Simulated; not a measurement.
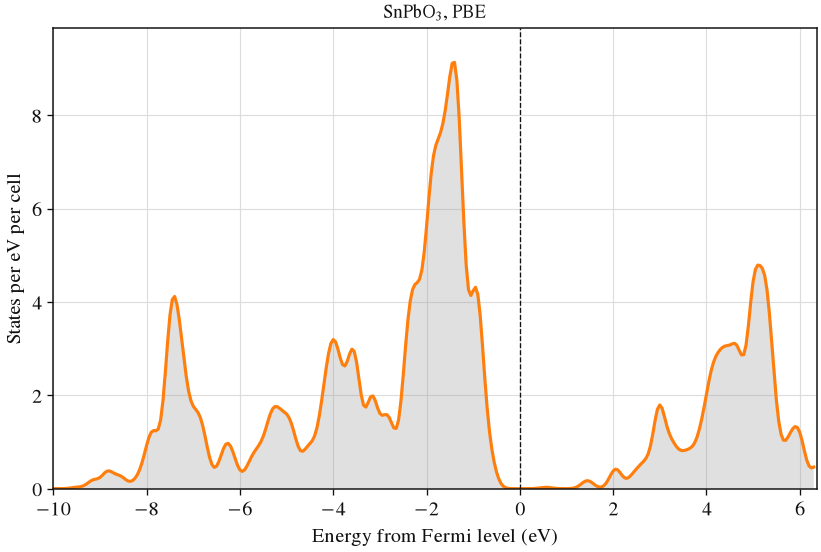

Density of states of SnPbO₃, space group P4/mmm, 5 atoms in the cell, cubic perovskite type, uniaxial (x) strain +2.5%. Level of theory: DFT, PBE, plane waves, PAW, no spin polarisation, 6×6×6 k mesh. Energies are counted from the Fermi level. The curve is built from the levels of the k mesh with Gaussians 0.3 eV wide, which also blur the band edges.

There is a gap; over the k points computed it is 1.15 eV (indirect; the smallest direct gap is 2.19 eV). The upper group of valence states starts about 8.9 eV under the valence-band top (which lies at −0.6 eV on this axis), with a gap beneath it; it holds about 20 electrons a cell. Within the window shown, the tallest peak of the filled states lies 0.8 eV under the valence-band top, at about 9.1 states per eV and cell.

Spin-orbit coupling is left out, which matters for Pb.

Time and hardware: the PBE single point behind this (5 atoms in its input) took 1.8 s of wall time on 4 threads of Arm Neoverse V1. The host was shared, and the program was a development build.
